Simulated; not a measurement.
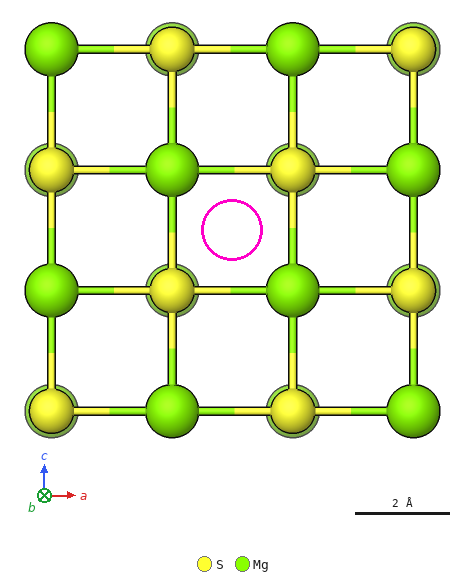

Perfect MgS. The picture is a ball-and-stick view of the atoms within 6.0 Å of one point, in a slice 4.2 Å thick across the line of sight, seen along the b axis.

Computed with DFT, PBEsol, PAW, plane waves. Set-up: plane-wave cutoff 420 eV; k-point mesh 1 × 1 × 1; mesh shifted by (0.25, 0.25, 0.25); collinear spin. Fermi-Dirac smearing of 0.01 eV. The axes drawn are those of the host's conventional cell.

An extra magnesium atom is put between the host's atoms (an interstitial) at the ringed place, in charge state 0. The supercell has 64 sites, and the atoms are relaxed at the host's cell.

Q: Predict the relaxed surroundings of the defect.

A: The Mg atom starts at a place that has, in the undisturbed host, about 4 Mg at 2.24 to 2.25 Å, 4 S at 2.24 to 2.25 Å around it and ends with 4 S at 2.31 to 2.40 Å, 4 Mg at 2.65 to 2.75 Å. Of the host's atoms, a magnesium atom moves furthest from its site, by 0.54 Å. The Mg atom itself moves about 0.19 Å from where it was put, the exact value depending on how a shift of the host is counted. The cell's net moment is 2.00 μB.

The relaxed defect, seen from the same direction:

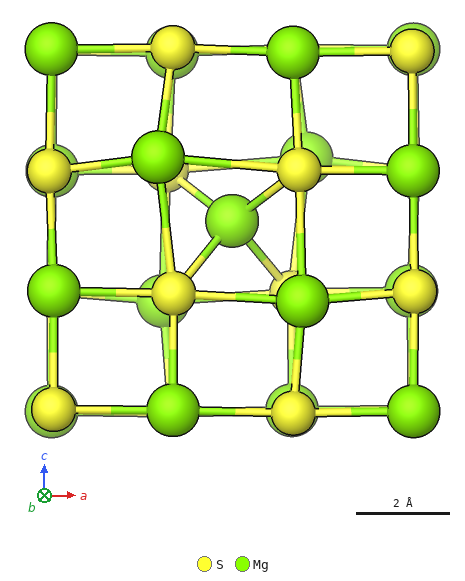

The PBEsol relaxation behind this (65 atoms in its input) took 8.9 s of wall time on one NVIDIA GB200 GPU, with 8 threads of Arm Neoverse V2. The command was `dft run in.yaml --threads 8 --pin off --max-ram 118750MiB --runs-dir r --events-out ev --progress --plain --backend cuda --devices 0, --max-vram 170GiB`. The machine was shared, and the program was a development build.
